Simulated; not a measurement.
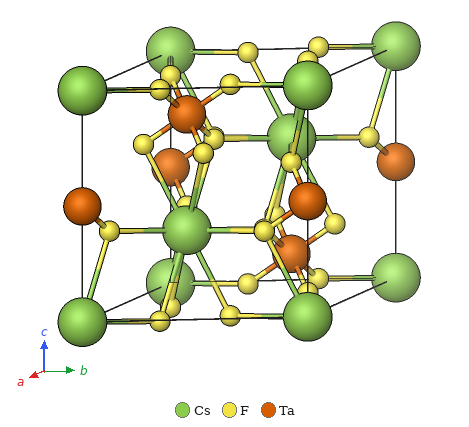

The crystal in a ball-and-stick representation, seen slightly off an axis. Lines trace the edges of the conventional unit cell. Cell: a = 7.81 Å, b = 7.81 Å, c = 8.10 Å, α = 90.00°, β = 90.00°, γ = 120.00°.

This is a generated cell, made by putting these elements into a known structure type (the compound may or may not exist in this form), not relaxed. The program was used for an electronic-structure calculation on it.

### Explain the picture.

The structure is one of CsTaF6. The structure has R-3 (No. 148) symmetry and a rhombohedral (trigonal R) lattice. Cell content 3 Cs, 3 Ta, 18 F; Z = 3. Cs bonds to twelve F at about 3.1 to 3.3 Å. Each F has two Cs and one Ta (about 3.1 to 3.3 Å to Cs, 1.9 Å to Ta). Each Ta atom is coordinated by six F in an octahedral arrangement at about 1.9 Å. With all bonds counted the structure is a three-dimensional framework. Leaving out the bonds to Cs, what remains is separate TaF6 groups.

Results below were computed with DFT, PAW plane waves, r2SCAN; the settings were a basis cut at 500 eV, k-points about 0.24 Å⁻¹ apart, Fermi-Dirac smearing of 0.1 eV, no spin polarisation.

### Is it conducting or gapped at this level?

An insulator at this level, with a gap of 7.77 eV on the k-mesh.

### Give the Bader charge of each element.

Cs +0.96 e; Ta +3.30 e; F -0.71 e.

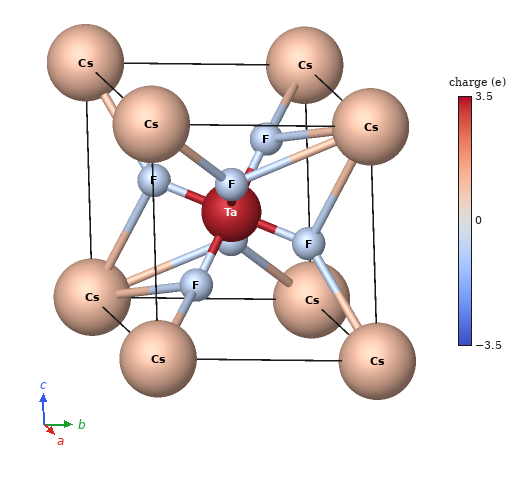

The atoms coloured by those charges. The run's cell of 8 atoms is drawn, so axes and origin can differ from the first picture.

### Do the forces and the stress vanish for this geometry?

No. The largest force is 1.64 eV/Å, on F. The pressure is 7.1 GPa, so the cell would expand.

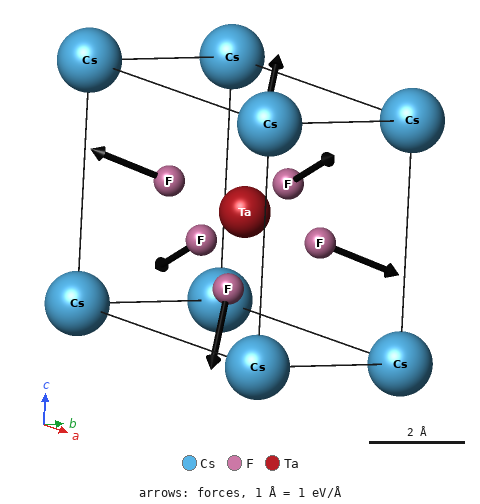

The forces as arrows. The run's cell of 8 atoms is drawn, so axes and origin can differ from the first picture.

Timing: the run behind this (8 atoms in its input) needed 2.8 min on one thread (processor not recorded). Command: `dft run input.yaml --threads 1 --pin off --max-ram 2560MiB --backend cpu --events-out ev --progress --plain --runs-dir out`. The program was a development build.
